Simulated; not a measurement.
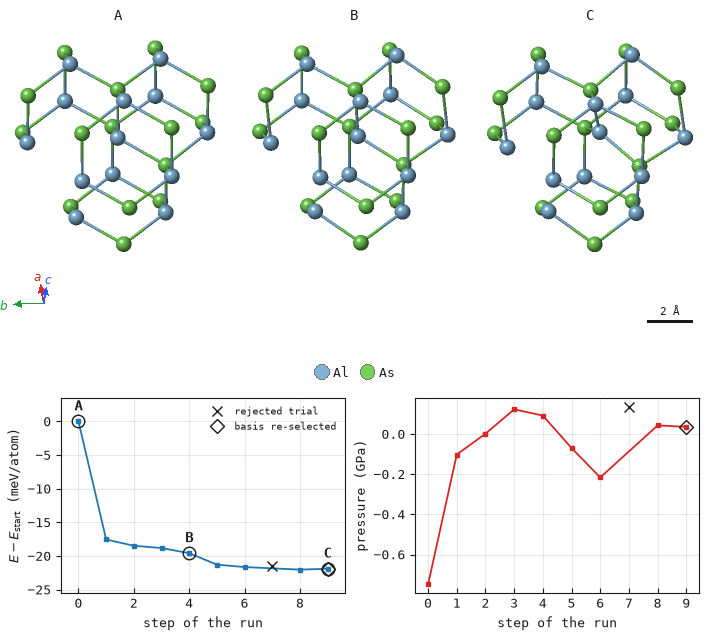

Frames of a relaxation of solid Al$_{8}$As$_{7}$ (a generated structure, set up in P1) (coarse preliminary run), marked on the history of the run. A ball-and-stick model of the atoms within 5.0 Å of the atom that moves most (axes of the conventional cell (2 times the calculation's cell) (origin shifted)), seen from a free direction. Lengths and directions refer to the drawn axes.

Case: 1 of 8 As atoms taken out at random.

All numbers below come from DFT PBE, scalar-relativistic, plane waves, PAW. Set-up: plane-wave cutoff 420 eV; k-point mesh 2 × 2 × 2; occupations gaussian; smearing width 0.1 eV; mesh shifted by (0.5, 0.5, 0.5); no spin polarisation; cell and atoms relaxed; force threshold 0.04 eV/Å; at most 50 steps.

Q: Describe the path.

A: After 7 accepted moves (9 points after the start) the energy has fallen by 21.9 meV per atom. The largest force component goes from 0.56 to 0.013 eV/Å. The pressure goes from −0.75 to 0.04 GPa. The line search rejected the trial step at point 7 of the run, counted from 0. At 1 point the geometry stayed and the basis and grid were re-selected for the new cell (energy shift of 0.1 meV per atom at most each time). The atom that moves furthest relative to the cell is an Al atom (0.51 Å along [1 −2 1]). Largest moves by element: Al 0.51 Å, As 0.11 Å. The drawn cell changes as follows: a 14.030 → 13.857 Å (−1.2 %), b 8.100 → 7.999 Å (−1.2 %), c 8.100 → 8.001 Å (−1.2 %); the volume changes by −3.7 %. Near-neighbour distances that change, for instance: Al–As 2.428 → 2.543 Å, Al–As 2.503 → 2.411 Å, Al–As 2.459 → 2.541 Å, Al–As 2.527 → 2.445 Å. Bond angles that change, for instance: As–Al–As 107.8° → 118.4°, As–Al–As 111.9° → 102.1°, As–Al–As 108.6° → 118.3°. The space group (tolerance 0.01 Å) goes from P1 (No. 1) to R3m (No. 160). The run took 60 s on 4 threads of Intel(R) Xeon(R) Processor @ 2.70GHz, with other jobs on the host, peak memory 0.92 GiB. Energy changes below include the shifts from bases selected anew. From step 0 to 4: Al atoms move most (0.22 Å), volume −3.6 %, energy −19.6 meV per atom. From step 4 to 9: an Al atom moves most (0.38 Å), energy −2.3 meV per atom.

```csv
step,"E − E(0), meV/atom","largest force component, eV/Å","pressure, GPa","volume, Å³/atom",note
0,0.00,0.5627,-0.75,25.053,
1,-17.54,0.1617,-0.10,24.153,
2,-18.47,0.0479,0.00,24.193,
3,-18.81,0.1028,0.12,24.136,
4,-19.58,0.1033,0.09,24.154,
5,-21.28,0.0787,-0.07,24.220,
6,-21.64,0.0812,-0.22,24.218,
7,-21.51,0.0626,0.14,24.086,rejected
8,-22.02,0.0132,0.04,24.136,
9,-21.89,0.0132,0.04,24.136,"same geometry, new basis"
```

Limits of the set-up: the k-point mesh may be coarse for a cell with partly filled bands.
